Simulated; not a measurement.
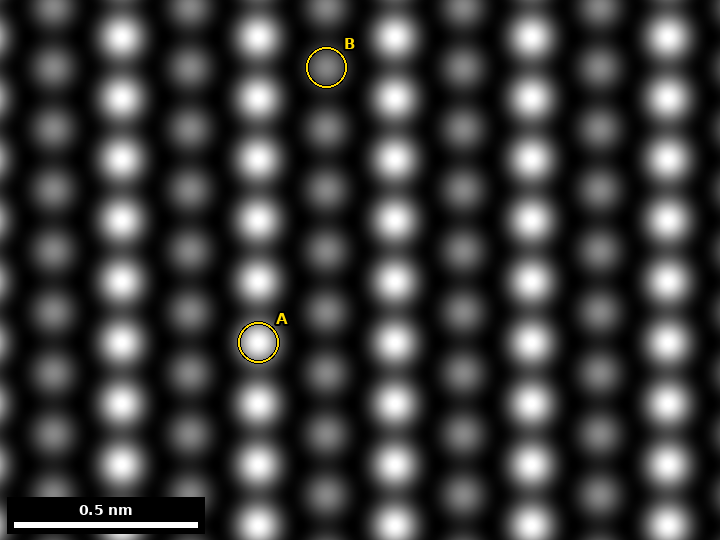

HAADF-like image of LuSb (Pm-3m, No. 221) along [210]. The image is simulated as a sum over atoms of Z^1.7, blurred by a 1.04 Å probe (no channelling). The probe carries 15 % of its weight in a tail 2.5 times as wide. Structure: the geometry relaxed (final pressure about -2.3 GPa) with DFT, PAW plane waves, pbesol+U; the starting structure was generated, so it need not be a known form of this composition.

```cif
data_structure
_symmetry_space_group_name_H-M 'Pm-3m'
_symmetry_Int_Tables_number 221
_cell_length_a 3.7221
_cell_length_b 3.7221
_cell_length_c 3.7221
_cell_angle_alpha 90.000
_cell_angle_beta 90.000
_cell_angle_gamma 90.000
_cell_volume 51.56
loop_
_atom_site_label
_atom_site_type_symbol
_atom_site_symmetry_multiplicity
_atom_site_Wyckoff_symbol
_atom_site_fract_x
_atom_site_fract_y
_atom_site_fract_z
_atom_site_occupancy
Lu1 Lu 1 b 0.50000 0.50000 0.50000 1
Sb1 Sb 1 a 0.00000 0.00000 0.00000 1
```

Question: Name the elements in each circled column.

Answer: A: Lu (1 Lu per 8.32 Å along the beam; the brightest kind). B: Sb (1 Sb per 8.32 Å along the beam; about 50 % of the brightest peak). Brightness is counted from the darkest point of the image.

The run behind this (2 atoms in its input) took 7.3 s of wall time on 2 threads (processor not recorded). Launch command: `dft run input.yaml --threads 2 --pin off --max-ram 3584MiB --backend cpu --events-out ev --progress --plain --runs-dir out`. The program was a development build.
